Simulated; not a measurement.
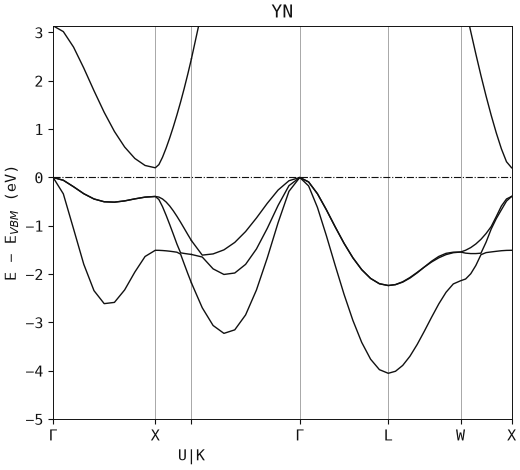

Band structure. Energies are counted from the top of the valence band.

Q: What lattice type does the k path imply?

A: A face-centred cubic lattice: the path Γ–X–U|K–Γ–L–W–X runs through the special points of its Brillouin zone.

System: rocksalt YN, space group Fm-3m, 2 atoms in the primitive cell, relaxed with r2SCAN.

Space group Fm-3m (No. 225). a = 4.896 Å, b = 4.896 Å, c = 4.896 Å, α = 90.00°, β = 90.00°, γ = 90.00°
| atom | site | symmetry | x | y | z |
| --- | --- | --- | --- | --- | --- |
| Y | 4a | m-3m | 0.0000 | 0.0000 | 0.0000 |
| N | 4b | m-3m | 0.5000 | 0.0000 | 0.0000 |

Level of theory: PBE, built-in PAW set, no spin polarisation, no spin-orbit coupling, 10×10×10 k mesh, 420 eV cutoff, Fermi-Dirac smearing of 0.02 eV.

Q: What does the band structure say about the gap?

A: A semiconductor. The gap along this path is 0.20 eV and indirect, from the valence-band top at Γ to the conduction-band bottom at X; the smallest direct gap is 0.59 eV, at X.

Q: How many bands meet at the valence-band top?

A: Three bands meet at the valence-band top at Γ: it is triply degenerate (spin aside).

LDA, GGA and most meta-GGA functionals understate gaps.

The PBE band structure behind this (2 atoms in its input) took 0.74 s on 2 threads of Arm Neoverse V2, with a peak memory of 0.28 GiB. Command: `dft run input.yaml --threads 2 --pin off --max-ram 2211MiB --backend cpu --events-out ev --progress --plain --runs-dir out`. The host was shared, so the time is rough. The program was a development build.
